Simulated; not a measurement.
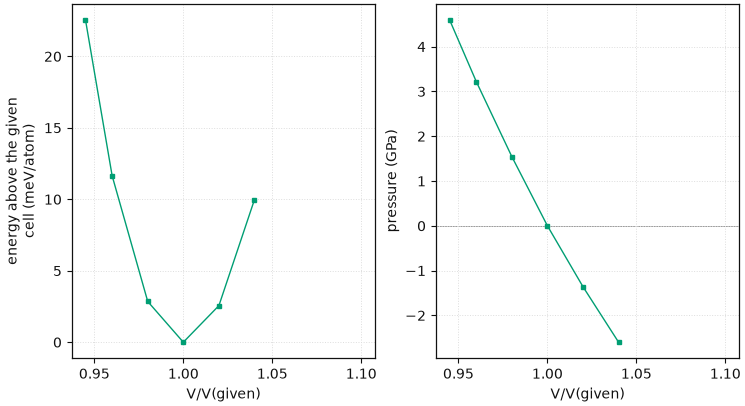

The picture above shows the energy above the given cell and pressure against V/V(given) for ThSb₂, space group P4/nmm (No. 129) (cell built by us, not taken from a database).

The given structure:
```
Th Sb
1.0
     4.42316    0.00000    0.00000
     0.00000    4.42316    0.00000
     0.00000    0.00000    9.14975
Th Sb
2 4
Direct
  0.50000 0.00000 0.27697
  0.00000 0.50000 0.72303
  0.50000 0.00000 0.63553
  0.00000 0.50000 0.36447
  0.00000 0.00000 0.00000
  0.50000 0.50000 0.00000
```

How it was computed, with an electronic-structure code: plane-wave density functional theory, PAW datasets, Gaussian smearing 0.05 eV: equation of state, the given cell scaled in volume with shape and atoms relaxed at each volume (as far as symmetry leaves them free); third-order Birch-Murnaghan fit. Level: PBE, no spin polarisation.

| setting | value |
| --- | --- |
| PAW set | soft_2 |
| wave cutoff | 420 eV |
| k mesh | 6×6×4 |
| symmetry use | detected |

V(given) is 29.83 Å³/atom.

The points at V/V(given) 1.070 and 1.100 are left out of the plot. What values does the calculation give there?

| V/V(given) | energy above the given cell (meV/atom) | pressure (GPa) |
| --- | --- | --- |
| 1.070 | 29.18 | −4.2 |
| 1.100 | 56.77 | −5.6 |

Wall times with 6 atoms in the input, where recorded: PBE fixed-volume relaxation (7 runs), 11 to 22 s each; PBE single point, 34 s. They ran on 4 threads of Arm Neoverse V1. The times give a sense of scale, and aren't a controlled comparison. The hosts were shared, and the program was a development build.
